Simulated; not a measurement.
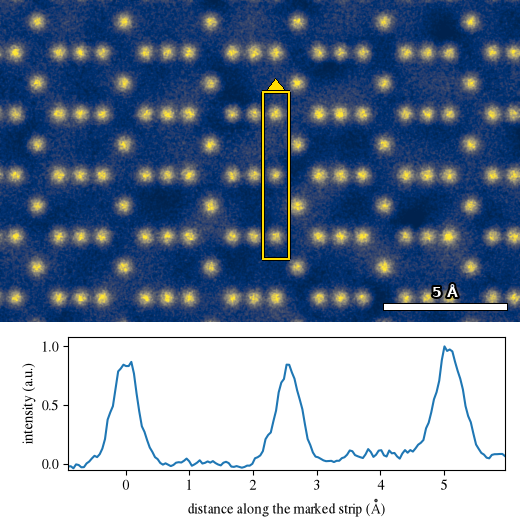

Dark-field STEM-like image of Al (Pm-3n, No. 223) along [110]. The image is simulated as a sum over atoms of Z^1.6, blurred by a 0.50 Å probe (no channelling). Shot noise and the speckle of an amorphous layer were added. Atomic positions: coordinates from a relaxation with DFT, LDA (PW92), plane waves (420 eV) with PAW, scalar-relativistic; the starting structure was generated, so it need not be a known form of this composition.

```
CELL_PARAMETERS angstrom
5.06355 0.00000 0.00000
0.00000 5.06355 0.00000
0.00000 0.00000 5.06355
ATOMIC_POSITIONS crystal
Al 0.00000 0.00000 0.00000
Al 0.50000 0.50000 0.50000
Al 0.25000 0.00000 0.50000
Al 0.75000 0.00000 0.50000
Al 0.50000 0.25000 0.00000
Al 0.50000 0.75000 0.00000
Al 0.00000 0.50000 0.25000
Al 0.00000 0.50000 0.75000
```

The curve is the intensity along the marked strip, in the direction of its arrowhead, with zero distance at the first column. Brightness is counted from the darkest point of the image.

**List the columns that the line crosses, with their positions.**

```tsv
position (Å)	atoms per repeat along the beam	height (% of the highest)
0.0	1 Al	100
2.5	1 Al	100
5.1	1 Al	100
```

The run behind this (8 atoms in its input) took 5.2 s (wall time) on 2 threads (processor not recorded). The program was a development build.
